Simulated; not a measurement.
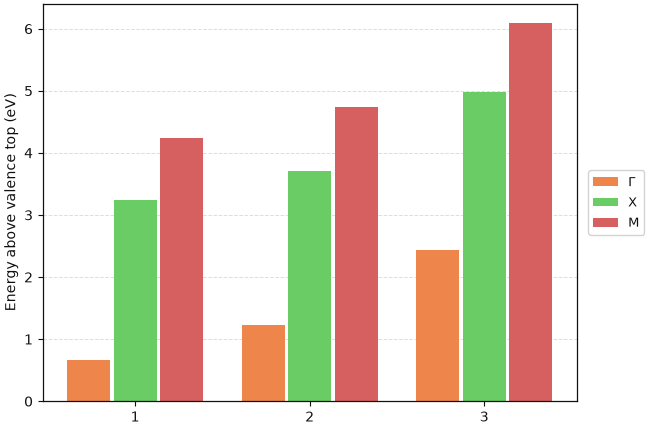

Lowest conduction level at each named k point, counted from the valence-band top at M, by several methods on one cell of cubic perovskite-type CsHgF₃, space group Pm-3m (No. 221), 5 atoms in the cell, relaxed with r2SCAN; cubic a = 4.585 Å. All runs are without spin-orbit coupling and carry no moments.

Which column is which method? They are PBE, r2SCAN and HSE06.

1 is PBE; 2 is r2SCAN; 3 is HSE06.

| method | program | Γ (eV) | X (eV) | M (eV) |
| --- | --- | --- | --- | --- |
| PBE | unnamed code | 0.67 | 3.24 | 4.24 |
| r2SCAN | unnamed code | 1.23 | 3.71 | 4.74 |
| HSE06 | unnamed code | 2.43 | 4.98 | 6.10 |

Does HSE06 shift these levels rigidly from PBE?

The shifts are +1.76 eV at Γ, +1.74 eV at X and +1.86 eV at M, and at points that aren't plotted +2.12 eV (R): over the named points that both runs hold, a spread of 0.38 eV on a mean of 1.87 eV, so one shift describes them only roughly.

Settings. PBE: built-in PAW set, 6×6×6 k mesh, 420 eV cutoff, Fermi-Dirac smearing of 0.02 eV. r2SCAN: built-in PAW set, 6×6×6 k mesh, 500 eV cutoff, fixed occupations. HSE06: built-in PAW set, 4×4×4 k mesh, 420 eV cutoff, fixed occupations.

Spin-orbit coupling is left out, which matters for Hg. The cell was built by a generator and needn't be a form met in nature. LDA, GGA and most meta-GGA functionals understate gaps. r2SCAN and HSE06: the PAW data sets were made with another functional. HSE06: the k mesh is thin for exact exchange.

Wall-clock times with 5 atoms in the input: PBE single point, 7.1 s; r2SCAN single point, 18 s; HSE06 single point, 3.9 min. They ran on 2 threads (processor not recorded). Each time covers all that its run computed. The program was a development build.
